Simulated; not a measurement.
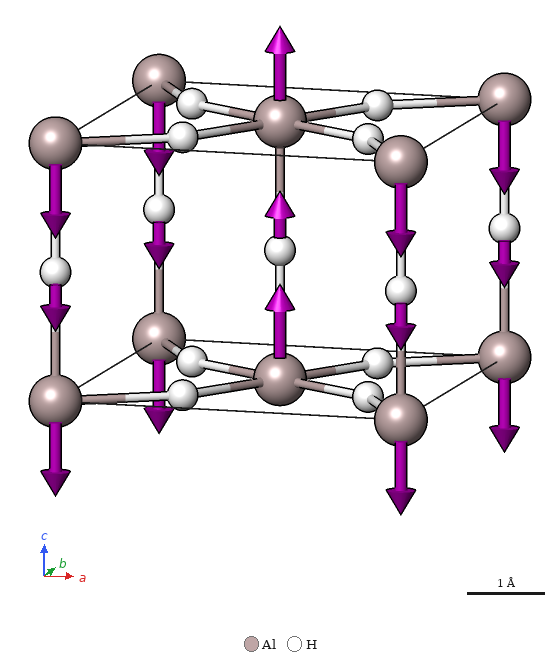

The lowest optical mode of crystalline AlH$_{3}$ (a generated structure), space group P4/mbm (No. 127), at the zone centre. The purple arrows give the relative displacements of the atoms. A ball-and-stick model of the cell of the calculation, seen slightly off an axis.

Level of theory: DFT PBE, scalar-relativistic, plane waves, PAW.

The input:
```yaml
crystal:
  lattice:
    - [4.7177620769, 0.0, 0.0]
    - [0.0, 4.7177620769, 0.0]
    - [0.0, 0.0, 3.4306160193]
  atoms:
    - { symbol: Al, position: [0.5, 0.5, 0.0] }
    - { symbol: Al, position: [0.0, 0.0, 0.0] }
    - { symbol: H, position: [0.8112984656, 0.3112984656, 0.0] }
    - { symbol: H, position: [0.6887015344, 0.8112984656, 0.0] }
    - { symbol: H, position: [0.5, 0.5, 0.5] }
    - { symbol: H, position: [0.1887015344, 0.6887015344, 0.0] }
    - { symbol: H, position: [0.3112984656, 0.1887015344, 0.0] }
    - { symbol: H, position: [0.0, 0.0, 0.5] }
basis:
  ecutwfc: 420
kpoints:
  mp_grid: { grid: [6, 6, 8] }
hamiltonian:
  xc: pbe
scf:
  occupations: { method: fixed }
output:
  eigenvalues: true
phonons:
  method: dfpt
  dielectric: true
  rigid_motions: translations
  eigenvectors: true
  qmesh: [2, 2, 2]
  temperatures: { t_max: 1000, t_step: 100 }
  qpath:
    path:
      - [[0.0, 0.0, 0.0], [0.0, 0.5, 0.0], [0.5, 0.5, 0.0], [0.0, 0.0, 0.0], [0.0, 0.0, 0.5], [0.0, 0.5, 0.5], [0.5, 0.5, 0.5], [0.0, 0.0, 0.5]]
      - [[0.0, 0.5, 0.0], [0.0, 0.5, 0.5]]
      - [[0.5, 0.5, 0.0], [0.5, 0.5, 0.5]]
    npoints: 8
```

Command:
```bash
dft run input.yaml --threads 1 --pin off --max-ram 2048MiB --backend cpu --events-out ev --progress --plain --runs-dir out
```

Frequencies are those without the non-analytic (LO–TO) term.

Is the structure stable against all modes at this point?

Answer. Yes: this softest mode has a real frequency, and so have all others here. That speaks for this wave vector alone: the rest of the zone isn't judged here. This is the A₁u mode at 22.8 meV, the lowest optical level, silent by symmetry (neither infrared- nor Raman-active). The H (4g) atoms stay at rest; all motion is along c; atoms of one kind move against one another, with no net shift of any sublattice; it mainly bends the Al–H bonds; the kinetic energy is shared as Al 99 %, H 1 %.

Run time: the PBE phonon run behind this took 4.7 min (wall time) on one thread of Arm Neoverse V1, with a peak memory of 0.76 GiB. The host was shared, and the program was a development build.
